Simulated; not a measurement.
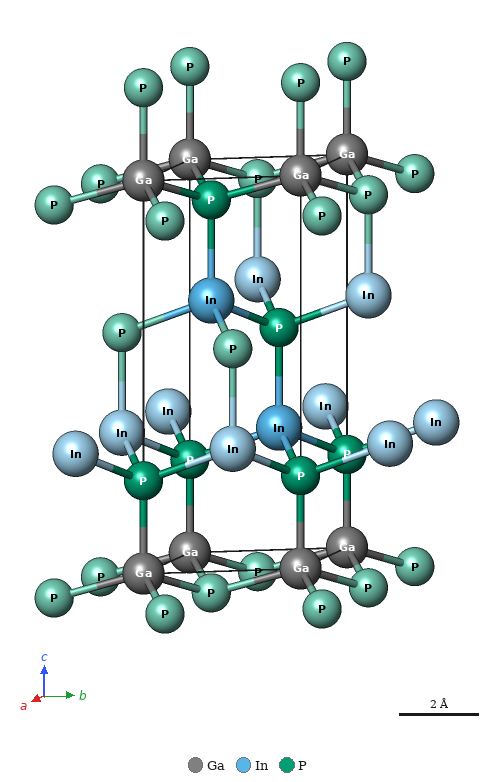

Figure 1. The structure as given in the input (ball-and-stick view of the cell of the calculation, seen slightly off an axis; neighbours outside the cell are drawn fainter). An atom can appear more than once, as a periodic image. Near neighbours in the periodic cell (some may lie outside the picture): Ga has 4 P at 2.38 to 2.48 Å; In has 4 P at 2.54 to 2.58 Å; P has 3 Ga at 2.48 Å and 1 In at 2.58 Å; P has 4 In at 2.54 to 2.57 Å; P has 1 Ga at 2.38 Å and 3 In at 2.54 Å.

# In2GaP3: geometry relaxation (part 1 of 2)

The run: geometry relaxation of In2GaP3 (P3m1, 6 atoms in the cell). Method and program: DFT, r2SCAN, plane waves, PAW, no spin polarisation.

The structure was built on a prototype by a generator; it need not be a known phase. The geometry comes from this level: PBE.

**Log**
```
Engine: dft, aarch64-unknown-linux-gnu
Pseudopotentials: kind: paw
Pseudopotential: Ga, paw, valence charge 13, recommended cutoff 500 eV (meta_gga), Ga.paw
Pseudopotential: In, paw, valence charge 13, recommended cutoff 500 eV (meta_gga), In.paw
Pseudopotential: P, paw, valence charge 5, recommended cutoff 500 eV (meta_gga), P.paw
Functional definition: r2SCAN
  parameter k0 = 0.174
  parameter k1 = 0.065
  parameter a1 = 4.9479
  exchange = r2scan_x(k0 = k0, k1 = k1, a1 = a1)
  correlation = r2scan_c
Crystal: 6 atoms, lattice volume = 147.428 Å³
Basis set: ecut = 500 eV, 3751 PW (Γ), exchange–correlation on 120×120×300 points (64 copies of the dense FFT grid, shifted against one another)
Bands: 33, of which v1, the nominal top of the filled ones, is band 27 counted from 1 (26 counted from 0)
Symmetry: 6 space group operations
Space group: P3m1 (ITA 156), of the structure as read, at distance tolerance 5.3e-5 Å
k-points: 14 of 72 (time reversal used)
Non-local potential: Ga, projectors of the file, l = 0: 2, l = 1: 2, l = 2: 3, l = 3: 1
Non-local potential: In, projectors of the file, l = 0: 2, l = 1: 2, l = 2: 2, l = 3: 2
Non-local potential: P, projectors of the file, l = 0: 2, l = 1: 2, l = 2: 2
PAW form: soft (Blöchl's): semilocal exchange-correlation on the pseudo side does not see the compensation charge
PAW frozen core: Ga, regenerated for the run's functional (the file was generated under x = pbe(κ = 0.804, μ = 0.2195149727645171), c = pbe(β = 0.06672455060314922))
PAW frozen core: In, regenerated for the run's functional (the file was generated under x = pbe(κ = 0.804, μ = 0.2195149727645171), c = pbe(β = 0.06672455060314922))
PAW frozen core: P, regenerated for the run's functional (the file was generated under x = pbe(κ = 0.804, μ = 0.2195149727645171), c = pbe(β = 0.06672455060314922))
PAW one-centre angular grid: Ga, 590 points (default); XC on 160 Gauss nodes
PAW one-centre angular grid: In, 590 points (default); XC on 289 of its mesh's 2783 points in the sphere
PAW one-centre angular grid: P, 302 points (default); XC on 160 Gauss nodes
Initial density: superposition of atomic densities (neutral atoms: chi_scale 0, normalization atom), corrected by the library's trained network
Initial wavefunctions: pseudopotential atomic-orbital guess
Functional: x = r2scan, c = r2scan; τ floored in thin density (d = 2e-4 eV/Å³)
SCF iter   1: F=—  HF=-17293.686043 eV  |F-HF|=—  |Δ(HF+E_count)|=         —  Δρ=7.30e-3  dr2=5.87e-2  dr2_τ=2.67e-2  ethr=1.77e-3  ⟨swp⟩=8.6  Hψ=2335  notcnv=0
preconditioner: auto → Resta (q_TF=auto, 2.308 Å⁻¹)  ε∞=3.5  [insulator: Δε(μ)=0.789 eV  Ē_g=14.089 eV  σ=0.020 eV  W_gap=1.00  n_scr=36 (ndim 8)  ℏωp=22.5 eV  f_vac=0.023  D(μ)=0.00/eV (n_scr^D=0)  ε∞_Penn≈3.5]
SCF iter   2: F=—  HF=-17293.703623 eV  |F-HF|=—  |Δ(HF+E_count)|=   1.76e-2  Δρ=2.48e-3  dr2=6.26e-3  dr2_τ=2.67e-4  ethr=1.09e-4  ⟨swp⟩=3.0  Hψ=1070  notcnv=0  defer=21
SCF iter   3: F=—  HF=-17293.703332 eV  |F-HF|=—  |Δ(HF+E_count)|=   2.91e-4  Δρ=1.50e-3  dr2=1.97e-3  dr2_τ=4.54e-5  ethr=1.16e-5  ⟨swp⟩=2.0  Hψ=882  notcnv=0  defer=7
automatic band count: iteration 3 solves 32 bands in place of 33: the levels show a gap, and the empty bands left out lie too high to hold charge; the band table lists the bands solved (type scf.n_extra_bands for more)
SCF iter   4: F=—  HF=-17293.703529 eV  |F-HF|=—  |Δ(HF+E_count)|=   1.97e-4  Δρ=3.63e-4  dr2=2.11e-4  dr2_τ=5.69e-6  ethr=3.66e-6  ⟨swp⟩=2.0  Hψ=853  notcnv=0  defer=7
SCF iter   5: F=—  HF=-17293.703563 eV  |F-HF|=—  |Δ(HF+E_count)|=   3.34e-5  Δρ=7.48e-5  dr2=1.43e-5  dr2_τ=5.48e-7  ethr=3.91e-7  ⟨swp⟩=2.0  Hψ=815  notcnv=0  defer=7
SCF iter   6: F=—  HF=-17293.703598 eV  |F-HF|=—  |Δ(HF+E_count)|=   3.52e-5  Δρ=2.72e-5  dr2=2.31e-6  dr2_τ=5.42e-8  ethr=2.66e-8  ⟨swp⟩=3.0  Hψ=874  notcnv=0  defer=7
SCF iter   7: F=-17293.703598 eV  HF=-17293.703598 eV  |F-HF|=1.16e-8  |Δ(HF+E_count)|=   5.13e-7  Δρ=6.05e-6  dr2=6.86e-8  dr2_τ=4.53e-9  ethr=1.85e-10  ⟨swp⟩=4.0  Hψ=2070  notcnv=0
SCF 1 converged in 7 iterations: F = -17293.703598 eV  dr2 = 6.86e-8
  greatest PAW one-centre occupation: 0.994 electrons in one spin orbital (limit 2), on the Ga atom at site 0 (counted from 0), in its partial waves of l = 2
relax step   1: F+E_penalty+E_count = -17293.70359839 eV  Δ(F+E_penalty+E_count) = +0.000e0 eV  max|allowed force component| = 6.833e-2 eV/Å  Δτ_max = 0.0000 Å  P = -1.879 GPa  Ω = 147.428 Å³  (7 SCF iters, dr2 threshold 1.00e-7 eV, accepted)
Crystal: 6 atoms, lattice volume = 142.820 Å³
Basis set: ecut = 500 eV, 3679 PW (Γ), exchange–correlation on 120×120×300 points (64 copies of the dense FFT grid, shifted against one another)
Initial density: handed on by an earlier stage of this run
Initial wavefunctions: those handed on with the density
iter 1 solved again at ethr=5.19e-6 eV; its pass at ethr=3.10e-3 eV (dr2=2.80e-3 eV) is discarded
SCF iter   1: F=—  HF=-17293.687156 eV  |F-HF|=—  |Δ(HF+E_count)|=         —  Δρ=1.10e-3  dr2=2.68e-3  dr2_τ=1.25e-2  ethr=5.19e-6  ⟨swp⟩=2.1  Hψ=2542  notcnv=0
automatic band count: iteration 1 solves 31 bands in place of 33: the levels show a gap, and the empty bands left out lie too high to hold charge; the band table lists the bands solved (type scf.n_extra_bands for more)
preconditioner: auto → Resta (q_TF=auto, 2.320 Å⁻¹)  ε∞=3.8  [insulator: Δε(μ)=0.954 eV  Ē_g=13.589 eV  σ=0.020 eV  W_gap=1.00  n_scr=36 (ndim 8)  ℏωp=22.8 eV  f_vac=0.008  D(μ)=0.00/eV (n_scr^D=0)  ε∞_Penn≈3.8]
SCF iter   2: F=—  HF=-17293.726419 eV  |F-HF|=—  |Δ(HF+E_count)|=   3.93e-2  Δρ=1.00e-3  dr2=2.45e-3  dr2_τ=1.67e-5  ethr=4.96e-6  ⟨swp⟩=3.6  Hψ=931  notcnv=0
SCF iter   3: F=—  HF=-17293.726009 eV  |F-HF|=—  |Δ(HF+E_count)|=   4.10e-4  Δρ=3.71e-4  dr2=2.75e-4  dr2_τ=8.32e-6  ethr=4.54e-6  ⟨swp⟩=2.0  Hψ=578  notcnv=0
SCF iter   4: F=—  HF=-17293.726077 eV  |F-HF|=—  |Δ(HF+E_count)|=   6.87e-5  Δρ=1.39e-4  dr2=3.42e-5  dr2_τ=5.44e-7  ethr=5.10e-7  ⟨swp⟩=2.0  Hψ=812  notcnv=0
SCF iter   5: F=—  HF=-17293.726083 eV  |F-HF|=—  |Δ(HF+E_count)|=   5.28e-6  Δρ=9.53e-5  dr2=1.97e-5  dr2_τ=1.73e-7  ethr=6.34e-8  ⟨swp⟩=2.0  Hψ=812  notcnv=0
SCF iter   6: F=—  HF=-17293.726078 eV  |F-HF|=—  |Δ(HF+E_count)|=   4.29e-6  Δρ=7.87e-5  dr2=1.24e-5  dr2_τ=9.68e-8  ethr=3.64e-8  ⟨swp⟩=2.0  Hψ=743  notcnv=0
SCF iter   7: F=—  HF=-17293.726077 eV  |F-HF|=—  |Δ(HF+E_count)|=   1.15e-6  Δρ=4.06e-5  dr2=3.35e-6  dr2_τ=2.85e-8  ethr=2.29e-8  ⟨swp⟩=1.8  Hψ=472  notcnv=0
SCF iter   8: F=-17293.726077 eV  HF=-17293.726077 eV  |F-HF|=2.33e-7  |Δ(HF+E_count)|=   3.22e-7  Δρ=1.67e-5  dr2=5.83e-7  dr2_τ=5.83e-9  ethr=1.11e-9  ⟨swp⟩=3.7  Hψ=1737  notcnv=0
SCF 2 converged in 8 iterations: F = -17293.726077 eV  dr2 = 5.83e-7
relax step   2: F+E_penalty+E_count = -17293.72607676 eV  Δ(F+E_penalty+E_count) = -2.248e-2 eV  max|allowed force component| = 1.307e-1 eV/Å  Δτ_max = 0.0076 Å  P = +0.366 GPa  Ω = 142.820 Å³  energy of the carried Pulay correction = +6.410e-4 eV  (8 SCF iters, dr2 threshold 6.00e-7 eV, accepted)
Crystal: 6 atoms, lattice volume = 143.440 Å³
Basis set: ecut = 500 eV, 3691 PW (Γ), exchange–correlation on 120×120×300 points (64 copies of the dense FFT grid, shifted against one another)
iter 1 solved again at ethr=1.23e-6 eV; its pass at ethr=3.10e-3 eV (dr2=6.66e-4 eV) is discarded
SCF iter   1: F=—  HF=-17293.724505 eV  |F-HF|=—  |Δ(HF+E_count)|=         —  Δρ=7.10e-4  dr2=7.27e-4  dr2_τ=3.00e-3  ethr=1.23e-6  ⟨swp⟩=3.1  Hψ=2395  notcnv=0
automatic band count: iteration 1 solves 31 bands in place of 33: the levels show a gap, and the empty bands left out lie too high to hold charge; the band table lists the bands solved (type scf.n_extra_bands for more)
preconditioner: auto → Resta (q_TF=auto, 2.318 Å⁻¹)  ε∞=3.8  [insulator: Δε(μ)=0.947 eV  Ē_g=13.567 eV  σ=0.020 eV  W_gap=1.00  n_scr=36 (ndim 8)  ℏωp=22.8 eV  f_vac=0.014  D(μ)=0.00/eV (n_scr^D=0)  ε∞_Penn≈3.8]
SCF iter   2: F=—  HF=-17293.727795 eV  |F-HF|=—  |Δ(HF+E_count)|=   3.29e-3  Δρ=4.25e-4  dr2=2.49e-4  dr2_τ=6.41e-6  ethr=1.23e-6  ⟨swp⟩=2.3  Hψ=800  notcnv=0
SCF iter   3: F=—  HF=-17293.727825 eV  |F-HF|=—  |Δ(HF+E_count)|=   2.98e-5  Δρ=2.08e-4  dr2=5.33e-5  dr2_τ=1.03e-6  ethr=4.61e-7  ⟨swp⟩=2.0  Hψ=528  notcnv=0
SCF iter   4: F=—  HF=-17293.727835 eV  |F-HF|=—  |Δ(HF+E_count)|=   1.02e-5  Δρ=3.20e-5  dr2=2.47e-6  dr2_τ=8.88e-8  ethr=9.86e-8  ⟨swp⟩=2.1  Hψ=624  notcnv=0
SCF iter   5: F=-17293.727835 eV  HF=-17293.727835 eV  |F-HF|=3.90e-7  |Δ(HF+E_count)|=   1.24e-7  Δρ=1.51e-5  dr2=3.78e-7  dr2_τ=6.78e-9  ethr=1.11e-9  ⟨swp⟩=5.9  Hψ=1815  notcnv=0
SCF 3 converged in 5 iterations: F = -17293.727835 eV  dr2 = 3.78e-7
relax step   3: F+E_penalty+E_count = -17293.72783497 eV  Δ(F+E_penalty+E_count) = -1.758e-3 eV  max|allowed force component| = 3.998e-2 eV/Å  Δτ_max = 0.0150 Å  P = +0.001 GPa  Ω = 143.440 Å³  energy of the carried Pulay correction = +5.536e-4 eV  (5 SCF iters, dr2 threshold 6.00e-7 eV, accepted)
Crystal: 6 atoms, lattice volume = 143.494 Å³
iter 1 solved again at ethr=1.91e-7 eV; its pass at ethr=3.10e-3 eV (dr2=1.03e-4 eV) is discarded
SCF iter   1: F=—  HF=-17293.727538 eV  |F-HF|=—  |Δ(HF+E_count)|=         —  Δρ=2.72e-4  dr2=1.03e-4  dr2_τ=4.41e-4  ethr=1.91e-7  ⟨swp⟩=3.0  Hψ=2142  notcnv=0
automatic band count: iteration 1 solves 31 bands in place of 33: the levels show a gap, and the empty bands left out lie too high to hold charge; the band table lists the bands solved (type scf.n_extra_bands for more)
preconditioner: auto → Resta (q_TF=auto, 2.318 Å⁻¹)  ε∞=3.8  [insulator: Δε(μ)=0.946 eV  Ē_g=13.567 eV  σ=0.020 eV  W_gap=1.00  n_scr=36 (ndim 8)  ℏωp=22.8 eV  f_vac=0.014  D(μ)=0.00/eV (n_scr^D=0)  ε∞_Penn≈3.8]
SCF iter   2: F=—  HF=-17293.727982 eV  |F-HF|=—  |Δ(HF+E_count)|=   4.44e-4  Δρ=1.65e-4  dr2=3.25e-5  dr2_τ=9.37e-7  ethr=1.90e-7  ⟨swp⟩=2.0  Hψ=742  notcnv=0
SCF iter   3: F=—  HF=-17293.728009 eV  |F-HF|=—  |Δ(HF+E_count)|=   2.74e-5  Δρ=8.48e-5  dr2=8.69e-6  dr2_τ=1.12e-7  ethr=6.03e-8  ⟨swp⟩=2.0  Hψ=495  notcnv=0
SCF iter   4: F=—  HF=-17293.728010 eV  |F-HF|=—  |Δ(HF+E_count)|=   8.59e-7  Δρ=2.00e-5  dr2=8.28e-7  dr2_τ=1.85e-8  ethr=1.61e-8  ⟨swp⟩=2.0  Hψ=566  notcnv=0
SCF iter   5: F=-17293.728010 eV  HF=-17293.728010 eV  |F-HF|=2.15e-8  |Δ(HF+E_count)|=   9.15e-8  Δρ=4.92e-6  dr2=4.75e-8  dr2_τ=7.98e-10  ethr=1.85e-10  ⟨swp⟩=4.0  Hψ=2007  notcnv=0
SCF 4 converged in 5 iterations: F = -17293.728010 eV  dr2 = 4.75e-8
relax step   4: F+E_penalty+E_count = -17293.72800966 eV  Δ(F+E_penalty+E_count) = -1.747e-4 eV  max|allowed force component| = 4.002e-3 eV/Å  Δτ_max = 0.0041 Å  P = -0.011 GPa  Ω = 143.494 Å³  energy of the carried Pulay correction = +5.460e-4 eV  (5 SCF iters, dr2 threshold 9.99e-8 eV, accepted)
Initial wavefunctions: pseudopotential atomic-orbital guess (no wavefunctions were taken with the density)
iter 1 solved again at ethr=3.08e-7 eV; its pass at ethr=3.10e-3 eV (dr2=1.66e-4 eV) is discarded
SCF iter   1: F=—  HF=-17293.727509 eV  |F-HF|=—  |Δ(HF+E_count)|=         —  Δρ=2.32e-5  dr2=2.56e-7  dr2_τ=2.93e-7  ethr=3.08e-7  ⟨swp⟩=4.0  Hψ=3789  notcnv=0
preconditioner: auto → Resta (q_TF=auto, 2.318 Å⁻¹)  ε∞=3.6  [insulator: Δε(μ)=0.949 eV  Ē_g=14.089 eV  σ=0.020 eV  W_gap=1.00  n_scr=36 (ndim 8)  ℏωp=22.8 eV  f_vac=0.014  D(μ)=0.00/eV (n_scr^D=0)  ε∞_Penn≈3.6]
SCF iter   2: F=—  HF=-17293.727534 eV  |F-HF|=—  |Δ(HF+E_count)|=   2.46e-5  Δρ=1.40e-5  dr2=1.22e-7  dr2_τ=1.15e-8  ethr=4.75e-10  ⟨swp⟩=3.0  Hψ=917  notcnv=0
SCF iter   3: F=—  HF=-17293.727534 eV  |F-HF|=—  |Δ(HF+E_count)|=   9.33e-8  Δρ=2.17e-6  dr2=9.92e-9  dr2_τ=4.68e-10  ethr=2.25e-10  ⟨swp⟩=2.0  Hψ=838  notcnv=0
SCF iter   4: F=—  HF=-17293.727534 eV  |F-HF|=—  |Δ(HF+E_count)|=   1.07e-8  Δρ=8.69e-7  dr2=1.63e-9  dr2_τ=4.46e-11  ethr=1.84e-11  ⟨swp⟩=2.0  Hψ=840  notcnv=0
SCF iter   5: F=—  HF=-17293.727534 eV  |F-HF|=—  |Δ(HF+E_count)|=  6.51e-10  Δρ=4.20e-7  dr2=2.69e-10  dr2_τ=2.18e-11  ethr=3.03e-12  ⟨swp⟩=2.0  Hψ=840  notcnv=0
SCF iter   6: F=-17293.727534 eV  HF=-17293.727534 eV  |F-HF|=1.09e-11  |Δ(HF+E_count)|=  2.18e-11  Δρ=1.50e-7  dr2=4.24e-11  dr2_τ=1.48e-12  ethr=1.00e-12  ⟨swp⟩=5.5  Hψ=1769  notcnv=0
SCF 5 converged in 6 iterations: F = -17293.727534 eV  dr2 = 4.24e-11
relax step   5: F+E_penalty+E_count = -17293.72753361 eV  Δ(F+E_penalty+E_count) = +4.761e-4 eV  max|allowed force component| = 3.998e-3 eV/Å  Δτ_max = 0.0000 Å  P = -0.014 GPa  Ω = 143.494 Å³  stress off target by 2.63e-2 GPa  SCF on the basis re-selected at this cell (its energy is not comparable with the rows above)  (6 SCF iters)
```

The r2SCAN relaxation behind this (6 atoms in its input) took 18 s of wall time on 4 threads of Arm Neoverse V2, with a peak memory of 0.68 GiB. The command was `dft run input.yaml --threads 4 --pin off --max-ram 6451MiB --backend cpu --events-out ev --progress --plain --runs-dir out`. The host was shared, so the time is rough. The program was a development build.
